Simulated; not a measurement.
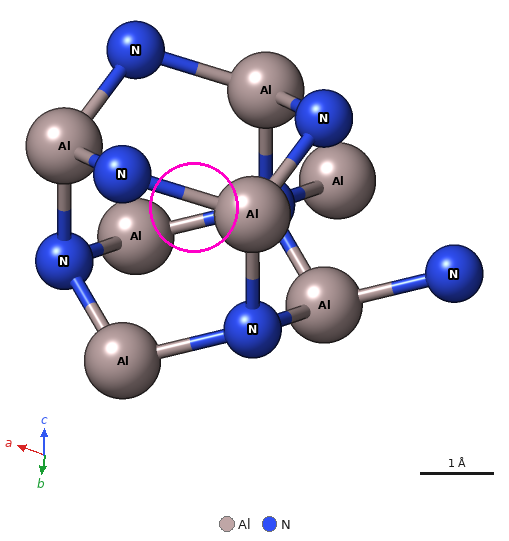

Perfect AlN. Style: ball-and-stick. Shown: the atoms within 3.3 Å of one point, from a free direction.

All numbers below come from DFT, PBEsol, PAW, plane waves. (plane-wave cutoff 420 eV; k-point mesh 1 × 1 × 1; mesh shifted by (0.25, 0.25, 0.25); collinear spin) Fermi-Dirac smearing of 0.01 eV. A uniform background neutralises the charged cell. The axes drawn are those of the host's conventional cell.

An extra nitrogen atom is put between the host's atoms (an interstitial) at the ringed place, in charge state +1. The supercell has 96 sites, and the atoms are relaxed at the host's cell.

How do the neighbours respond?

The N atom starts at a place that has, in the undisturbed host, about 6 N at 2.03 to 2.37 Å, 6 Al at 2.03 to 2.37 Å around it and ends with 1 N at 1.28 Å. Of the host's atoms, a nitrogen atom moves furthest from its site, by 0.65 Å. The N atom itself moves about 1.67 Å from where it was put, the exact value depending on how a shift of the host is counted. The cell's net moment is 2.00 μB.

The relaxed defect, seen from the same direction:

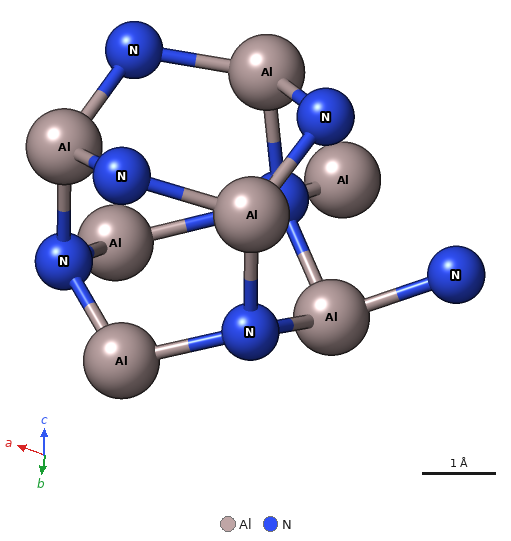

Limits of the set-up: the cell is charged, on a uniform background, and energies carry no finite-size correction.

Cost: the PBEsol relaxation behind this (97 atoms in its input) took 30 s on one NVIDIA GB300 GPU, with 8 threads of Arm Neoverse V2. The command was `dft run in.yaml --threads 8 --pin off --max-ram 118750MiB --runs-dir r --events-out ev --progress --plain --backend cuda --devices 0,`. The machine was shared with other jobs. The program was a development build.
